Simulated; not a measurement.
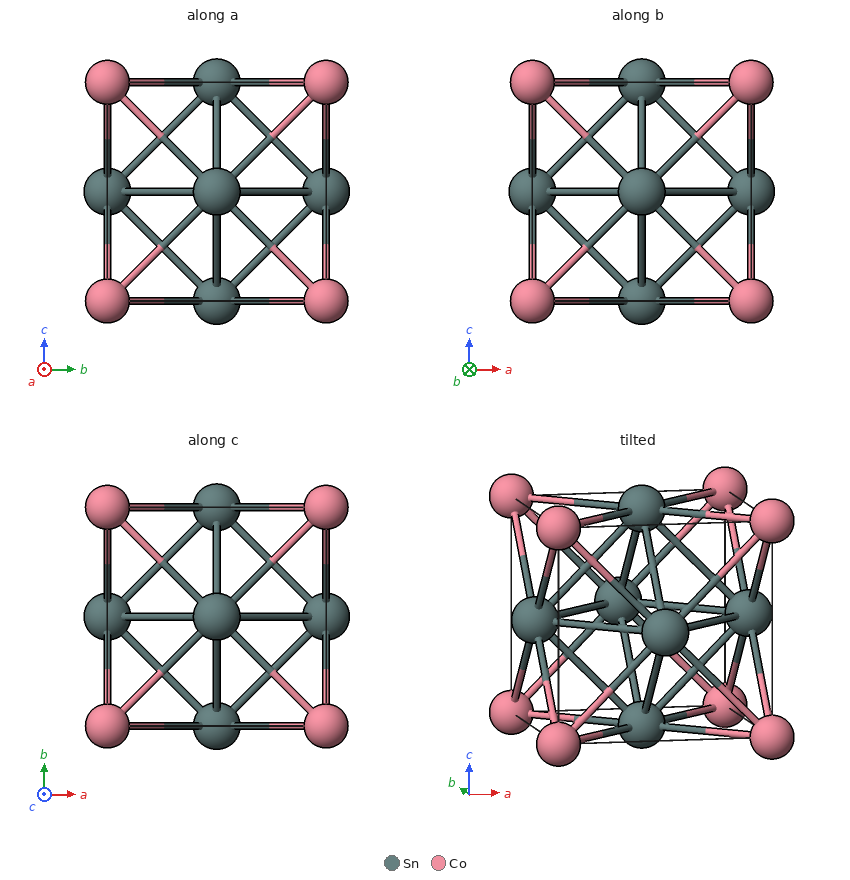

Shown here is a ball-and-stick view of the crystal, taken along the a axis, along the b axis, along the c axis and slightly off an axis. One conventional unit cell is framed, with atoms on its boundary repeated.

Lattice parameters: a = 4.4923 Å, b = 4.4923 Å, c = 4.4923 Å, α = 90.000°, β = 90.000°, γ = 90.000°.

> Give the atomic positions as a CIF in P1 with every atom of the cell.

```cif
data_structure
_symmetry_space_group_name_H-M 'P 1'
_symmetry_Int_Tables_number 1
_cell_length_a 4.4923
_cell_length_b 4.4923
_cell_length_c 4.4923
_cell_angle_alpha 90.000
_cell_angle_beta 90.000
_cell_angle_gamma 90.000
_cell_volume 90.66
loop_
_atom_site_label
_atom_site_type_symbol
_atom_site_fract_x
_atom_site_fract_y
_atom_site_fract_z
_atom_site_occupancy
Sn1 Sn 0.0000 0.5000 0.5000 1
Sn2 Sn 0.5000 0.0000 0.5000 1
Sn3 Sn 0.5000 0.5000 0.0000 1
Co1 Co 0.0000 0.0000 0.0000 1
```

The model was built from a structure type filled with these elements by a generator (whether the compound takes this form wasn't checked). Earlier steps of the study may have refined or changed the cell and positions. The program was used for an electronic-structure calculation on it.

Cost: the PBE single point behind this (8 atoms in its input) took 1.9 min on one thread of Intel Xeon Platinum 8375C (Ice Lake), with a peak memory of 1.2 GiB. The command was `dft run input.yaml --threads 1 --pin off --max-ram 2560MiB --backend cpu --events-out ev --progress --plain --runs-dir out`. The host was shared, and the program was a development build.
